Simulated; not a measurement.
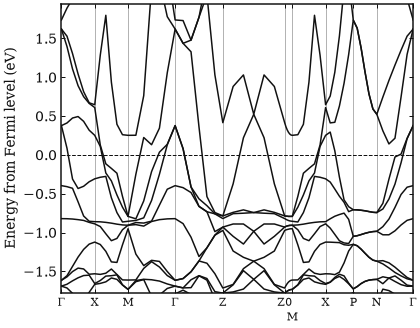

The picture comes from a calculation with the program.

Band structure. Energies are counted from the Fermi level. The path runs straight from each named point to the next. The path has few k points, so lines between them are rough.

Input of the run:

```
crystal:
  lattice:
    - [-2.735086, 2.735086, 2.327371]
    - [2.735086, -2.735086, 2.327371]
    - [2.735086, 2.735086, -2.327371]
  atoms:
    - { symbol: Si, position: [0.25, 0.25, 0.0] }
    - { symbol: Si, position: [0.75, 0.75, 0.0] }
    - { symbol: Ni, position: [0.6677, 0.1677, 0.8354] }
    - { symbol: Ni, position: [0.1677, 0.3323, 0.5] }
    - { symbol: Ni, position: [0.3323, 0.8323, 0.1646] }
    - { symbol: Ni, position: [0.8323, 0.6677, 0.5] }
  symmetry: { tolerance: 0.0003 }
kpoints:
  mp_grid: { grid: [10, 10, 10], shift: [0, 0, 0] }
  band_path:
    path:
      - [0.0, 0.0, 0.0]
      - [0.0, 0.0, 0.5]
      - [-0.5, 0.5, 0.5]
      - [0.0, 0.0, 0.0]
      - [0.43102113, 0.43102113, -0.43102113]
      - [-0.43102113, 0.56897887, 0.43102113]
      - [-0.5, 0.5, 0.5]
      - [0.0, 0.0, 0.5]
      - [0.25, 0.25, 0.25]
      - [0.0, 0.5, 0.0]
      - [0.0, 0.0, 0.0]
    npoints: 6
magnetization:
  spin_polarized: false
scf:
  occupations: { method: fermi_dirac }
  lower_state_search: "off"
  max_iter: 200
hamiltonian:
  pseudopotentials: { kind: paw }
  xc: pbe
basis:
  ecutwfc: 420
  fft_grid_basis: typed
output:
  forces: true
  stress: true
  eigenvalues: true
  bader: true
  populations: true
  elf: true
  write_potential: true
  volumetric_format: npy
  dos:
    e_range: [-12, 8]
    de: 0.05
    projected: { site_lists: { Ni: [Ni], Si: [Si] } }
checkpoint:
  read: saved_state
```

**Metal, semiconductor or insulator?**

A metal: bands cross the Fermi level along this path.

**Which levels at Γ lie nearest to the Fermi level?**

At Γ the nearest levels lie 0.40 eV below and 0.38 eV above the Fermi level.

The run has no spin polarisation, so a magnetic state may lie lower. The structure was built from a prototype or by substitution, so it need not be a known phase. The atoms aren't at rest in this cell (largest force 0.3 eV/Å), so the relaxed material can differ.

Run time: the run behind this (6 atoms in its input) needed 83 s (wall time) on one thread (processor not recorded). The program was a development build.
